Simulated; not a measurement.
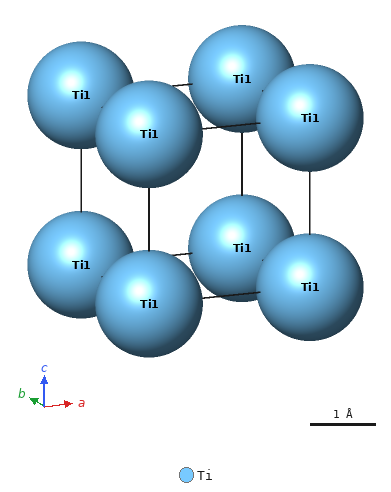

Fig. 1: The structure as given in the input (spheres-only view of the cell of the calculation, seen at an oblique angle; atoms are numbered from 1 in the order of the input).

**Ti: a changed input and its effect**

System: Ti (1 atom in the cell).
Method of run 1: DFT, r2SCAN, plane waves (500 eV) with PAW, scalar-relativistic, spin-polarised.

Text and figures count atoms from 1; the logs count them from 0 in places.

### Input file, run 1
```yaml
crystal:
  lattice:
    - [2.6898813453, 0.0, 0.0]
    - [0.0, 2.6898813453, 0.0]
    - [0.0, 0.0, 2.6898813453]
  atoms:
    - { symbol: Ti, position: [0.0, 0.0, 0.0], spin: 1.234 }
hamiltonian:
  xc: r2scan
  pseudopotentials:
    kind: paw
    paw:
      Ti: "pseudopotentials/Ti.paw"
basis:
  ecutwfc: 500
  fft_grid_basis: typed
kpoints:
  mp_grid: { grid: [19, 19, 19], shift: [0, 0, 0] }
magnetization:
  spin_polarized: true
scf:
  occupations: { method: fermi_dirac, width: 0.05 }
output:
  write_density: true
  write_potential: true
  elf: true
  volumetric_format: npy
```

Hardware: 2 threads of an x86-64 CPU, shared host.

### Output, shortened to warnings, some set-up lines, iterations and results (run 1)
```
Basis set: ecut = 500 eV, 485 PW (Γ), exchange–correlation on 80×80×80 points (64 copies of the dense FFT grid, shifted against one another)
Symmetry: 48 space group operations
k-points: 220 of 6859
Initial density: superposition of atomic densities (chi_scale 0.1, normalization cell)
[...]
SCF iter   1: F=—  HF=-2503.422986 eV  |F-HF|=—  |Δ(HF+E_count)|=         —  Δρ=4.09e-2 (↑4.09e-2 ↓1.13e-2)  dr2=4.47e-1  dr2_τ=3.94e-3  dr2_m=5.92e-2  M=1.240 μB ∫|m|=1.241 …
SCF iter   2: F=—  HF=-2503.449162 eV  |F-HF|=—  |Δ(HF+E_count)|=   2.62e-2  Δρ=1.65e-2 (↑1.40e-2 ↓1.65e-2)  dr2=1.12e-1  dr2_τ=1.40e-3  dr2_m=1.50e-2  M=1.381 μB ∫|m|=1.389 …
SCF iter   3: F=—  HF=-2503.510827 eV  |F-HF|=—  |Δ(HF+E_count)|=         —  Δρ=1.07e-2 (↑1.07e-2 ↓9.06e-3)  dr2=8.90e-3  dr2_τ=9.32e-4  dr2_m=1.18e-2  M=1.599 μB ∫|m|=1.613 …
SCF iter   4: F=—  HF=-2503.544020 eV  |F-HF|=—  |Δ(HF+E_count)|=   3.32e-2  Δρ=5.61e-3 (↑5.61e-3 ↓3.72e-3)  dr2=4.15e-3  dr2_τ=1.67e-4  dr2_m=7.13e-4  M=1.637 μB ∫|m|=1.652 …
SCF iter   5: F=—  HF=-2503.572878 eV  |F-HF|=—  |Δ(HF+E_count)|=   2.89e-2  Δρ=3.16e-3 (↑3.16e-3 ↓2.81e-3)  dr2=2.35e-3  dr2_τ=5.60e-5  dr2_m=1.09e-5  M=1.651 μB ∫|m|=1.666 …
SCF iter   6: F=—  HF=-2503.601776 eV  |F-HF|=—  |Δ(HF+E_count)|=   2.89e-2  Δρ=8.89e-4 (↑7.26e-4 ↓8.89e-4)  dr2=2.31e-4  dr2_τ=4.44e-6  dr2_m=7.59e-6  M=1.652 μB ∫|m|=1.666 …
SCF iter   7: F=—  HF=-2503.602753 eV  |F-HF|=—  |Δ(HF+E_count)|=   9.76e-4  Δρ=4.32e-4 (↑4.32e-4 ↓4.11e-4)  dr2=4.68e-5  dr2_τ=1.51e-6  dr2_m=1.66e-6  M=1.648 μB ∫|m|=1.661 …
SCF iter   8: F=—  HF=-2503.603034 eV  |F-HF|=—  |Δ(HF+E_count)|=   2.81e-4  Δρ=1.16e-4 (↑8.84e-5 ↓1.16e-4)  dr2=1.23e-6  dr2_τ=1.17e-7  dr2_m=1.23e-6  M=1.648 μB ∫|m|=1.661 …
SCF iter   9: F=—  HF=-2503.603042 eV  |F-HF|=—  |Δ(HF+E_count)|=   7.99e-6  Δρ=3.39e-5 (↑2.69e-5 ↓3.39e-5)  dr2=2.72e-7  dr2_τ=8.98e-9  dr2_m=2.76e-8  M=1.649 μB ∫|m|=1.662 …
SCF iter  10: F=—  HF=-2503.603042 eV  |F-HF|=—  |Δ(HF+E_count)|=   5.08e-7  Δρ=1.37e-5 (↑1.37e-5 ↓9.62e-6)  dr2=4.85e-8  dr2_τ=1.51e-9  dr2_m=8.02e-9  M=1.649 μB ∫|m|=1.663 …
SCF iter  11: F=—  HF=-2503.603042 eV  |F-HF|=—  |Δ(HF+E_count)|=   1.79e-7  Δρ=4.46e-6 (↑4.46e-6 ↓4.13e-6)  dr2=5.79e-9  dr2_τ=1.43e-10  dr2_m=1.17e-9  M=1.649 μB ∫|m|=1.663 …
SCF iter  12: F=-2503.603043 eV  HF=-2503.603043 eV  |F-HF|=4.19e-9  |Δ(HF+E_count)|=   7.95e-8  Δρ=1.98e-6 (↑1.23e-6 ↓1.98e-6)  dr2=9.66e-10  dr2_τ=2.26e-11  dr2_m=2.73e-10  …
SCF 1 converged in 12 iterations: F = -2503.603043 eV  dr2 = 9.66e-10
the search or the solves at the SCF's close seem to have found levels that the self-consistency loop had missed (the run counts 1). By its estimate they hold under 1e-12 electrons; where the run keeps them, the occupations were computed again with them
this state was not tested for a lower state beside it, because the mixer in use, unlike msr1, does not test its closes by its own steps (another_mixer; see scf.mixing.algorithm and scf.lower_state_search)
SCF converged after 12 iterations
Magnetization: 1.6493 μB (6.8246 up, 5.1754 down)
Absolute magnetization: 1.6625 μB (∫|ρ↑−ρ↓|, with the PAW one-centre terms)
Spin contamination: 0.0050 ħ² per cell (⟨S²⟩ above its minimum at these occupations)
Per-site moments (μB) at R_I (Å): [(1.2714051387604142, 1.10957605493625)]
Free energy (F): -2503.603043 eV
Harris-Foulkes:  -2503.603043 eV  (|F-HF|=4.19e-9)
Internal energy: -2503.596978 eV  (E = F + TS)
E sigma→0 (E₀):  -2503.600010 eV
Entropy (-TS):   -0.006065 eV (-6.065 meV/atom)
Fermi energy:    11.922526 eV
--- Per-component energies (eV) ---
  E_band       = -189.753307
  E_kinetic    = 273.336904
  E_local      = -917.178987  (includes V_loc(G=0)·N_el)
  E_nonlocal   = 10.110567
  E_hartree    = 374.916520
  E_xc         = -92.542813
  E_vxc        = -132.626309  (∫ρ·V_xc dr)
  E_paw        = -1058.391996  (= ΣΔE_a)
  E_vpaw       = -182.643185  (= ΣTr[D̂ρ^β])
  E_aug_tail   = 0.000101  (compensation charges beyond the density's cutoff)
  E_vtau       = 9.415792  (kinetic-family band-sum trace: ∫τ·v_τ [+ j·A + Jᵃ·Aᵃ] dr)
  E_ewald      = -1093.593815
  E_core_change = -0.253457  (= ΣΔE_core)
  E_smearing   = -0.006065  (= −TS)
  E_closure    = 0.000000  (closes the sum)
  Σ components = -2503.603043   (vs F -2503.603043, Δ=0.00e0)
```

For run 2 the input was changed thus:
```diff
-    - [2.6898813453, 0.0, 0.0]
-    - [0.0, 2.6898813453, 0.0]
-    - [0.0, 0.0, 2.6898813453]
+    - [2.7597794399, 0.0, 0.0]
+    - [0.0, 2.7597794399, 0.0]
+    - [0.0, 0.0, 2.7597794399]
-    - { symbol: Ti, position: [0.0, 0.0, 0.0], spin: 1.234 }
+    - { symbol: Ti, position: [0.0, 0.0, 0.0], spin: 1.271 }
+  stress: true
```

What does this change do to the results?

With the same functional and potentials, run 2 lies 21.7 meV per atom higher. The net moment of the cell goes from 1.65 to 1.70 μB. The volume per atom goes from 19.46 to 21.02 Å³. The number of SCF iterations is the same. The plane waves at Γ go from 485 to 515.

### Output, shortened to warnings, some set-up lines, iterations and results (run 2)
```
Basis set: ecut = 500 eV, 515 PW (Γ), exchange–correlation on 96×96×96 points (64 copies of the dense FFT grid, shifted against one another)
Symmetry: 48 space group operations
k-points: 220 of 6859
Initial density: superposition of atomic densities (chi_scale 0.1, normalization cell)
[...]
SCF iter   1: F=—  HF=-2503.419345 eV  |F-HF|=—  |Δ(HF+E_count)|=         —  Δρ=3.87e-2 (↑3.87e-2 ↓1.12e-2)  dr2=4.41e-1  dr2_τ=3.88e-3  dr2_m=5.72e-2  M=1.303 μB ∫|m|=1.304 …
SCF iter   2: F=—  HF=-2503.461577 eV  |F-HF|=—  |Δ(HF+E_count)|=   4.22e-2  Δρ=1.67e-2 (↑1.47e-2 ↓1.67e-2)  dr2=1.15e-1  dr2_τ=1.61e-3  dr2_m=2.01e-2  M=1.476 μB ∫|m|=1.485 …
SCF iter   3: F=—  HF=-2503.503880 eV  |F-HF|=—  |Δ(HF+E_count)|=         —  Δρ=8.42e-3 (↑8.42e-3 ↓7.17e-3)  dr2=1.00e-2  dr2_τ=5.75e-4  dr2_m=5.01e-3  M=1.644 μB ∫|m|=1.661 …
SCF iter   4: F=—  HF=-2503.529931 eV  |F-HF|=—  |Δ(HF+E_count)|=   2.61e-2  Δρ=5.40e-3 (↑5.40e-3 ↓4.11e-3)  dr2=4.82e-3  dr2_τ=1.69e-4  dr2_m=5.45e-4  M=1.676 μB ∫|m|=1.695 …
SCF iter   5: F=—  HF=-2503.556966 eV  |F-HF|=—  |Δ(HF+E_count)|=   2.70e-2  Δρ=3.13e-3 (↑3.13e-3 ↓2.84e-3)  dr2=2.46e-3  dr2_τ=5.88e-5  dr2_m=1.95e-5  M=1.694 μB ∫|m|=1.713 …
SCF iter   6: F=—  HF=-2503.580812 eV  |F-HF|=—  |Δ(HF+E_count)|=   2.38e-2  Δρ=6.63e-4 (↑6.63e-4 ↓6.34e-4)  dr2=1.26e-4  dr2_τ=3.67e-6  dr2_m=2.83e-6  M=1.703 μB ∫|m|=1.721 …
SCF iter   7: F=—  HF=-2503.581132 eV  |F-HF|=—  |Δ(HF+E_count)|=   3.19e-4  Δρ=3.59e-4 (↑3.59e-4 ↓3.18e-4)  dr2=2.94e-5  dr2_τ=1.14e-6  dr2_m=3.69e-6  M=1.700 μB ∫|m|=1.717 …
SCF iter   8: F=—  HF=-2503.581299 eV  |F-HF|=—  |Δ(HF+E_count)|=   1.67e-4  Δρ=1.14e-4 (↑1.14e-4 ↓1.08e-4)  dr2=2.55e-6  dr2_τ=1.40e-7  dr2_m=1.42e-6  M=1.701 μB ∫|m|=1.717 …
SCF iter   9: F=—  HF=-2503.581304 eV  |F-HF|=—  |Δ(HF+E_count)|=   4.67e-6  Δρ=2.69e-5 (↑2.08e-5 ↓2.69e-5)  dr2=3.33e-7  dr2_τ=6.98e-9  dr2_m=1.17e-8  M=1.702 μB ∫|m|=1.719 …
SCF iter  10: F=—  HF=-2503.581304 eV  |F-HF|=—  |Δ(HF+E_count)|=   4.21e-7  Δρ=1.39e-5 (↑1.39e-5 ↓1.06e-5)  dr2=3.64e-8  dr2_τ=1.55e-9  dr2_m=1.75e-8  M=1.702 μB ∫|m|=1.719 …
SCF iter  11: F=—  HF=-2503.581304 eV  |F-HF|=—  |Δ(HF+E_count)|=   2.24e-7  Δρ=5.33e-6 (↑5.33e-6 ↓4.20e-6)  dr2=2.22e-9  dr2_τ=2.59e-10  dr2_m=3.88e-9  M=1.702 μB ∫|m|=1.719 …
SCF iter  12: F=-2503.581304 eV  HF=-2503.581304 eV  |F-HF|=3.11e-9  |Δ(HF+E_count)|=   3.55e-8  Δρ=2.12e-6 (↑1.23e-6 ↓2.12e-6)  dr2=8.47e-10  dr2_τ=2.73e-11  dr2_m=3.88e-10  …
SCF 1 converged in 12 iterations: F = -2503.581304 eV  dr2 = 8.47e-10
the search or the solves at the SCF's close seem to have found levels that the self-consistency loop had missed (the run counts 1). By its estimate they hold under 1e-12 electrons; where the run keeps them, the occupations were computed again with them
this state was not tested for a lower state beside it, because the mixer in use, unlike msr1, does not test its closes by its own steps (another_mixer; see scf.mixing.algorithm and scf.lower_state_search)
SCF converged after 12 iterations
Magnetization: 1.7023 μB (6.8511 up, 5.1489 down)
Absolute magnetization: 1.7190 μB (∫|ρ↑−ρ↓|, with the PAW one-centre terms)
Spin contamination: 0.0061 ħ² per cell (⟨S²⟩ above its minimum at these occupations)
Per-site moments (μB) at R_I (Å): [(1.3293510550466352, 1.1384090189587501)]
Free energy (F): -2503.581304 eV
Harris-Foulkes:  -2503.581304 eV  (|F-HF|=3.11e-9)
Internal energy: -2503.574243 eV  (E = F + TS)
E sigma→0 (E₀):  -2503.577773 eV
Entropy (-TS):   -0.007061 eV (-7.061 meV/atom)
Fermi energy:    10.872201 eV
--- Per-component energies (eV) ---
  E_band       = -203.006397
  E_kinetic    = 271.774075
  E_local      = -957.980451  (includes V_loc(G=0)·N_el)
  E_nonlocal   = 9.994518
  E_hartree    = 388.944600
  E_xc         = -92.013504
  E_vxc        = -131.869468  (∫ρ·V_xc dr)
  E_paw        = -1058.144206  (= ΣΔE_a)
  E_vpaw       = -182.214444  (= ΣTr[D̂ρ^β])
  E_aug_tail   = 0.000088  (compensation charges beyond the density's cutoff)
  E_vtau       = 9.401263  (kinetic-family band-sum trace: ∫τ·v_τ [+ j·A + Jᵃ·Aᵃ] dr)
  E_ewald      = -1065.895905
  E_core_change = -0.253457  (= ΣΔE_core)
  E_smearing   = -0.007061  (= −TS)
  E_closure    = 0.000000  (closes the sum)
  Σ components = -2503.581304   (vs F -2503.581304, Δ=0.00e0)
--- Stress (GPa, compression-positive) ---
       -4.483109       0.000000       0.000000
        0.000000      -4.483109       0.000000
        0.000000       0.000000      -4.483109
  P = ⅓ Tr σ = -4.4831 GPa (-44.831 kbar)
```

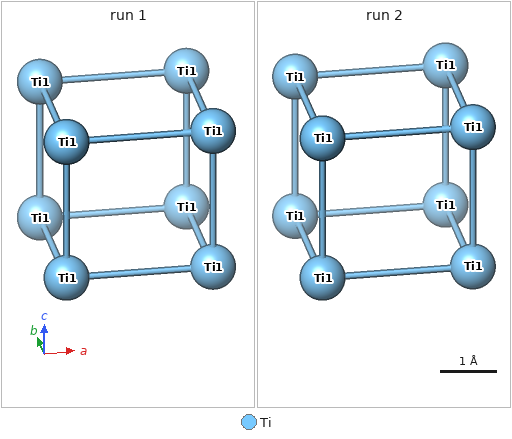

Fig. 2: The two input geometries at one scale (ball-and-stick view of the cell of the calculation, seen at an oblique angle). No atom moves by more than 0.005 Å relative to the cell. The volume changes by +8.0 %, with a = b = c 2.690 → 2.760 Å (+2.6 %). Among the contacts that change: Ti1–Ti1 2.690 → 2.760 Å.

### The two runs side by side

```csv
quantity,run 1,run 2
outcome,converged,converged
free energy per atom (eV),−2503.6030,−2503.5813
"energy per atom, smearing taken to zero (eV)",−2503.6000,−2503.5778
net moment of the cell (μB),1.65,1.70
absolute moment of the cell (μB),1.66,1.72
volume per atom (Å³),19.46,21.02
SCF iterations,12,12
irreducible k-points,220,220
plane waves at Γ,485,515
pressure (GPa),–,−4.48
wall time (shared host),5.1 s,6.4 s
```

For both runs: Warnings: the state was not tested for a lower one.
